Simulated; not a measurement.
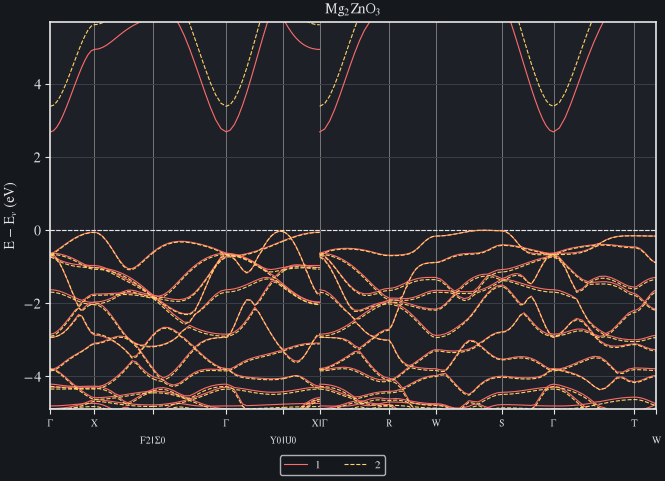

Band structures of Mg₂ZnO₃, space group Immm (No. 71), 6 atoms in the cell, by two methods on the same cell. Each is counted from its own valence-band top.

Q: Which curve is which? The methods: PBE, r2SCAN.

A: 1 is PBE; 2 is r2SCAN. PBE gives a gap of 2.69 eV along the path and r2SCAN gives a gap of 3.39 eV along the path.

Settings. PBE: DFT PBE, scalar-relativistic, plane waves, PAW, no spin polarisation, 10×10×10 k mesh, 420 eV cutoff, Gaussian smearing of 0.02 eV. r2SCAN: DFT r2SCAN, scalar-relativistic, plane waves, PAW, no spin polarisation, 10×10×10 k mesh, 500 eV cutoff, Gaussian smearing of 0.02 eV.

The structure is an invented one, so it need not be a known or stable phase.

Of two timed runs behind this (inputs of 6 atoms), the shorter took 67 s of wall time and the longer 97 s, on one thread of Intel Xeon 6975P-C (Granite Rapids). The hosts were shared with other jobs. The program was a development build.
